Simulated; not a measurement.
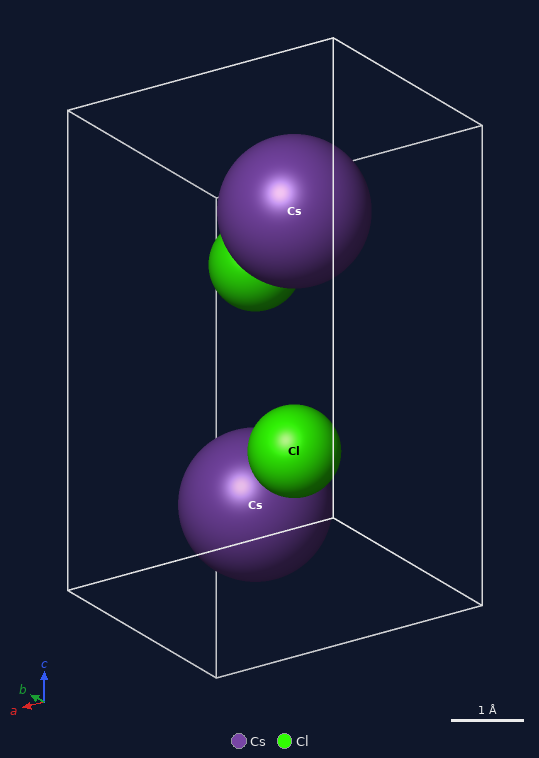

The crystal in a spheres-only representation, seen from a general direction. The conventional unit cell is outlined; an atom on or near a face, edge or corner is repeated at each equivalent position.

CsCl, space group P6_3/mmc (No. 194), a = 5.88 Å, b = 5.88 Å, c = 6.89 Å, α = 90.00°, β = 90.00°, γ = 120.00°.

The numbers come from DFT, r2SCAN+rVV10, plane waves, PAW, using cutoff 500 eV, k-point mesh 6×6×4, Fermi-Dirac smearing of 0.03 eV, no spin polarisation.

Question: Is the electronic structure metallic or gapped?

Answer: An insulator at this level, with a gap of 4.91 eV, direct.

Question: Would the cell expand or shrink if it could?

Answer: The computed pressure is 0.0 GPa, close to zero.

The model was built from a structure type filled with these elements by a generator (whether the compound takes this form wasn't checked). Earlier steps of the study may have refined or changed the cell and positions. It was run through an electronic-structure code as a DFT input.

The r2SCAN+rVV10 single point behind this (4 atoms in its input) took 20 s on 2 threads of Arm Neoverse V1, with a peak memory of 1 GiB. The host was shared, so the time is rough. The program was a development build.
